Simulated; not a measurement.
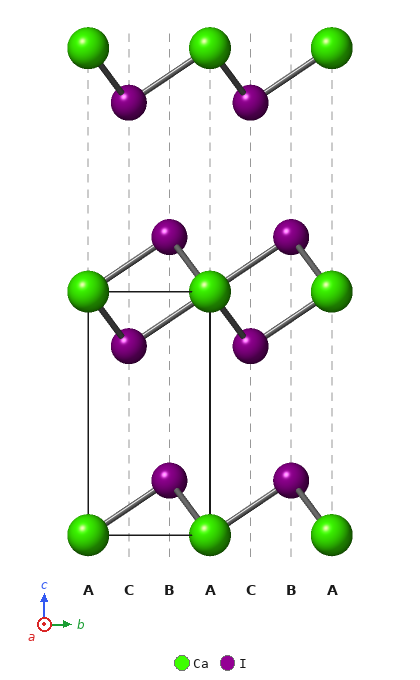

Projection along an edge of the hexagonal mesh, stacking direction c upwards. The dashed lines mark the three columns A (0, 0), B (1/3, 2/3) and C (2/3, 1/3). The sequence starts with the first layer at or above the cell's origin.

System CaI₂; source of the atomic positions: the input geometry of an electronic-structure calculation (not necessarily at equilibrium); the starting structure was generated, so it need not be a known form of this composition.

List the layers of one repeat.

Ca(A) – I(B) – I(C) (three layers in 7.87 Å).

How are the I layers alone stacked?

I layers alone: BC, the hexagonal close-packed type.

Which positions between or in the I layers do the other atoms fill?

Ca: one octahedral site in each hexagonal cell. One of the two gaps between I layers is empty, 4.34 Å wide.

What short polytype symbol fits?

Polytype symbol 1T, the symbol of a layered MX2 polytype (number of slabs in the repeat and lattice).

Heights of the layers:

```
layer  atoms (column)  height (Å)  to next (Å)
    1           Ca(A)        0.00         1.76
    2            I(B)        1.76         4.34
    3            I(C)        6.11         1.76
```

The run behind this (3 atoms in its input) needed 29 s on one thread of Intel Xeon 6975P-C (Granite Rapids), with a peak memory of 0.59 GiB. Launch command: `dft run input.yaml --threads 1 --pin off --max-ram 4096MiB --backend cpu --events-out ev --progress --plain --runs-dir out`. The host was shared, so the time is rough. The program was a development build.
